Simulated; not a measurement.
**Hf2S5: density, localisation and related maps**

Input file:

```
crystal:
  lattice:
    - [-4.906776, 3.565661, -0.016242]
    - [-4.906759, -3.565636, -0.015284]
    - [-1.124716, -0.001211, 9.065143]
  atoms:
    - { symbol: Hf, position: [0.740350797, 0.9897771372, 0.6542065749] }
    - { symbol: Hf, position: [0.2396442276, 0.4904081401, 0.6544658964] }
    - { symbol: Hf, position: [0.2670634022, 0.0168822145, 0.3325217963] }
    - { symbol: Hf, position: [0.7842426597, 0.5340462429, 0.332108118] }
    - { symbol: S, position: [0.4236470889, 0.6577498485, 0.1854213716] }
    - { symbol: S, position: [0.9078472608, 0.1735407022, 0.1854530415] }
    - { symbol: S, position: [0.5774058344, 0.327193122, 0.8224252503] }
    - { symbol: S, position: [0.9708877174, 0.7210959878, 0.8299112319] }
    - { symbol: S, position: [0.0123313575, 0.7622272477, 0.4508323583] }
    - { symbol: S, position: [0.5019618768, 0.7513249733, 0.548788719] }
    - { symbol: S, position: [0.0017846397, 0.2518168483, 0.5487798906] }
    - { symbol: S, position: [0.3649841469, 0.1148038249, 0.8219229008] }
    - { symbol: S, position: [0.6604105795, 0.9275223541, 0.1866680096] }
    - { symbol: S, position: [0.1776345598, 0.4103238532, 0.1866413312] }
basis:
  ecutwfc: 500
kpoints:
  mp_grid: { grid: [6, 6, 4] }
hamiltonian:
  xc: r2scan
scf:
  occupations: { method: gaussian, width: 0.1 }
  n_extra_bands: 8
output:
  forces: true
  stress: true
  eigenvalues: true
  populations: true
  dos:
    method: { smearing: { sigma: 0.1, scheme: gaussian } }
    projected: true
    de: 0.02
  write_density: true
  write_potential: true
  elf: true
  volumetric_format: npy
```

Command:

```sh
dft run input.yaml --threads 4 --pin off --max-ram 9216MiB --backend cpu --events-out ev --progress --plain --runs-dir out
```

Below, planes, directions and counts refer to the conventional cell (a = 9.81 Å, b = 7.13 Å, c = 9.13 Å, α = 89.98°, β = 96.89°, γ = 90.00°).

Space group Cm (the run itself found P1); a generated structure, not necessarily the stable one.

Computed with an electronic-structure code, DFT r2SCAN, scalar-relativistic, plane waves, PAW.

The density is the valence pseudo-density of a PAW calculation; it isn't the true density close to the nuclei.

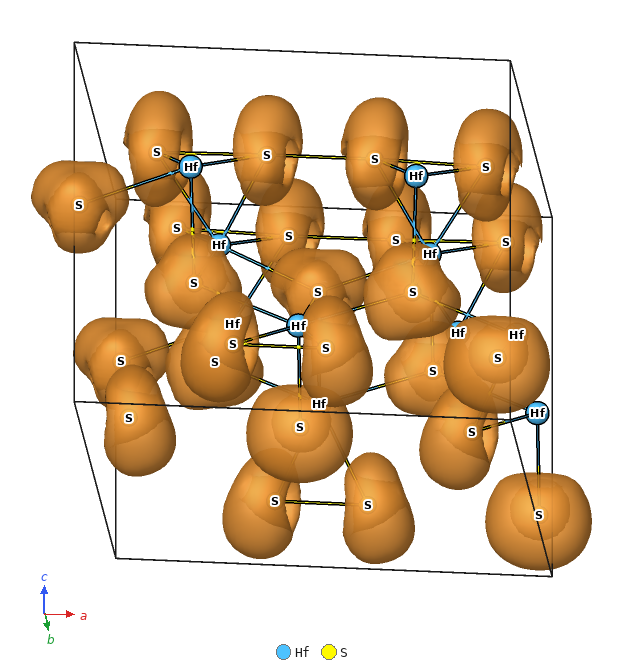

Figure 1. Isosurface of the ELF at 0.8 (orange), seen at an oblique angle. Core shells and regions of very low density are left out. Sticks mark near contacts.

Identify the bonds, lone pairs and shells in this picture.

Answer. The ELF exceeds this value in 20 regions wrapped around S (the valence shell of each), counted in one cell of 28 atoms. Any copies at cell faces, edges or corners count once. Along the contacts the grid gives the following. S–S (2.08 Å): the ELF peaks at about 0.75 between the atoms. Hf–S (2.39 Å): the ELF peaks at about 0.85 in the valence shell of S, 0.8 Å from its nucleus, and is about 0.45 at the midpoint.

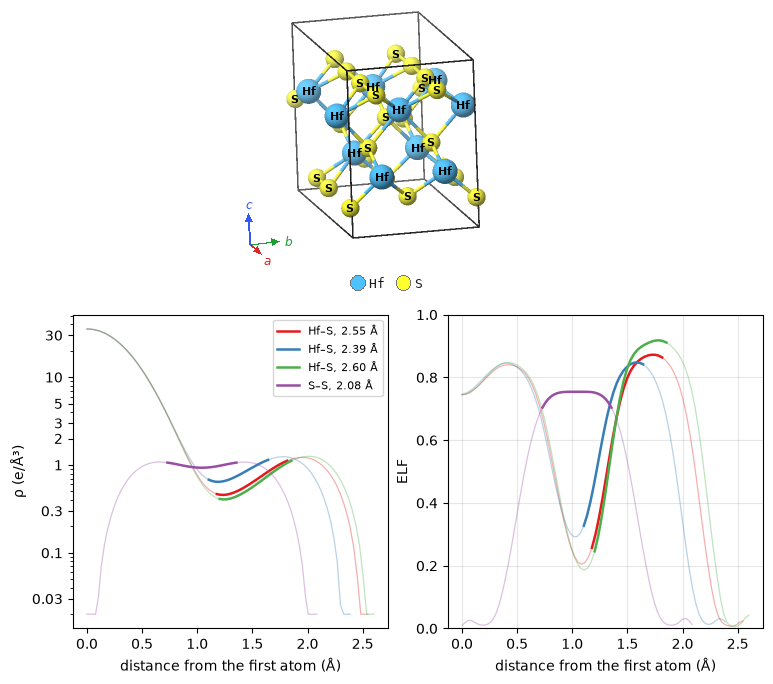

Figure 2. Valence pseudo-density and electron localisation function along straight lines between neighbouring atoms. Thin, pale parts lie inside the atomic spheres. The structure is drawn too.

What can be read from the curves?

Answer. Hf–S (2.55 Å): ρ is about 0.46 e/Å³ halfway; the ELF peaks at about 0.85 in the valence shell of S, 0.8 Å from its nucleus, and is about 0.40 at the midpoint.
Hf–S (2.39 Å): ρ at the midpoint is about 0.64 e/Å³; the ELF peaks at about 0.85 in the valence shell of S, 0.8 Å from its nucleus, and is about 0.45 at the midpoint.
Hf–S (2.60 Å): ρ at the midpoint is about 0.41 e/Å³; the ELF peaks at about 0.90 in the valence shell of S, 0.8 Å from its nucleus, and is about 0.45 at the midpoint.
S–S (2.08 Å): the density is about 0.93 e/Å³ at the midpoint; the ELF peaks at about 0.75 between the atoms.

Metal or insulator at this level of theory?

Answer. It is gapless in this calculation (a metal or semimetal).

Run time: the r2SCAN single point behind this (14 atoms in its input) took 95 s of wall time on 4 threads of Intel Xeon 6975P-C (Granite Rapids), with a peak memory of 2.7 GiB. The host was shared with other jobs. The program was a development build.
